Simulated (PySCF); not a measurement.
C$_{3}$H$_{9}$GaN (charge +1)

The calculation's input:

```
{"job": {"kind": "sp", "xc": "wB97X", "basis": "def2-TZVP", "d3": "d3bj", "grid": 2}, "charge": 1, "multiplicity": 1}
C      1.688947     0.057595     0.385909
C      0.388614     0.227609    -0.380173
C     -0.813860    -0.318596     0.369738
N     -2.050432    -0.157696    -0.431846
H      2.535982     0.464949    -0.182462
H      1.649716     0.589017     1.348932
H      1.901432    -1.002118     0.593325
H      0.475606    -0.282796    -1.364494
H      0.222354     1.295085    -0.610064
H     -0.922166     0.182272     1.345455
H     -0.683679    -1.393193     0.580398
H     -2.238393     0.840004    -0.577332
H     -2.862673    -0.510481     0.084207
Ga    -1.812256    -1.216501    -2.393655
```

Launched as:

```sh
OMP_NUM_THREADS=1 python redox_run.py task.json out
```

Geometry: PBE0-D3(BJ)/def2-SVP.

All numbers below come from DFT single point, gas phase, functional wB97X in PySCF.

Predict the electron density and electron localisation function between the atoms.

Answer. C–N (1.48 Å): the density is about 1.8 e/Å³ at the midpoint; the ELF peaks at about 0.95 between the atoms: a shared electron pair.
C–C (1.52 Å): ρ at the midpoint is about 1.7 e/Å³; the ELF peaks at about 0.95 between the atoms; a shared electron pair.
N–H (1.02 Å): the density is about 2.9 e/Å³ at the midpoint; the ELF climbs to about 1 towards the hydrogen, as it does in any bond to H (an ordinary covalent bond to hydrogen).
C–H (1.10 Å): the density is about 2 e/Å³ at the midpoint; the ELF climbs to about 1 towards the hydrogen (an ordinary covalent bond to hydrogen).

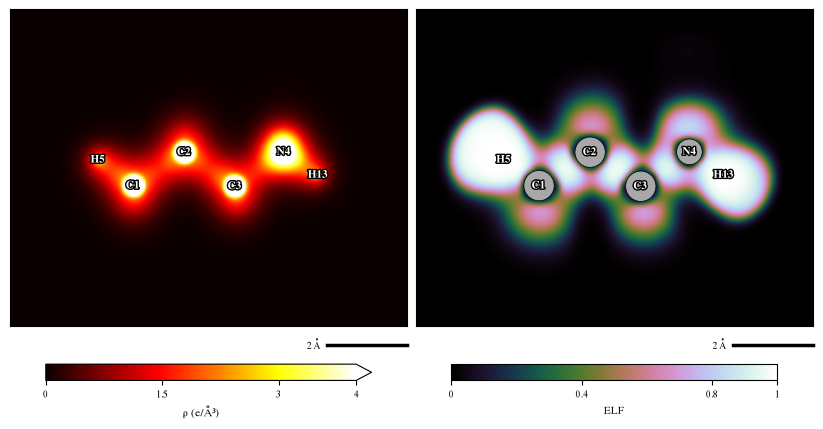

Computed electron density and electron localisation function on the plane of atoms C3, N4 and H13, in this order. Grey discs cover the atomic cores in the ELF map. 

The PySCF run behind this (14 atoms in its input) took 61 s (wall time) on one thread of Intel Xeon at 2.5 GHz, with a peak memory of 0.81 GiB. The host was shared with other jobs.
